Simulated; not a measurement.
Al (P6_3/mmc, No. 194): the geometry relaxed with DFT PBE, scalar-relativistic, plane waves, PAW; the starting structure was generated, so it need not be a known form of this composition.

```cif
data_structure
_symmetry_space_group_name_H-M 'P 1'
_symmetry_Int_Tables_number 1
_cell_length_a 2.8469
_cell_length_b 2.8469
_cell_length_c 4.7432
_cell_angle_alpha 90.000
_cell_angle_beta 90.000
_cell_angle_gamma 120.000
_cell_volume 33.29
loop_
_atom_site_label
_atom_site_type_symbol
_atom_site_fract_x
_atom_site_fract_y
_atom_site_fract_z
_atom_site_occupancy
Al1 Al 0.33333 0.66667 0.75000 1
Al2 Al 0.66667 0.33333 0.25000 1
```

> What will a HAADF-like image along [100] show? Simulated incoherent Z contrast: every atom adds Z^1.7 spread by a probe of 1.30 Å full width; channelling and multiple scattering are left out. The display is stretched by a gamma of 0.8; percentages refer to the linear signal. Shot noise was added.

The columns repeat on a rectangular net of 2.47 × 4.74 Å (plane group p2mg). All columns are alike (Al). The shortest distance between visible columns is 2.47 Å in projection. Along the beam the structure repeats every 2.85 Å (by the cell; the image doesn't show it).

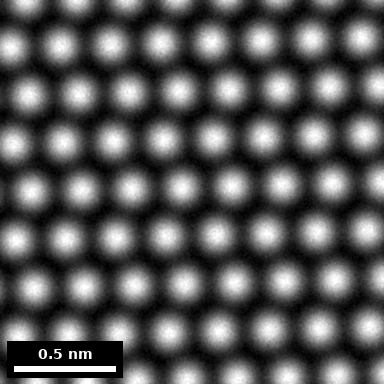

The simulated image.

Timing: the PBE cell relaxation behind this (2 atoms in its input) took 5.6 s of wall time on 2 threads (processor not recorded). The program was a development build.
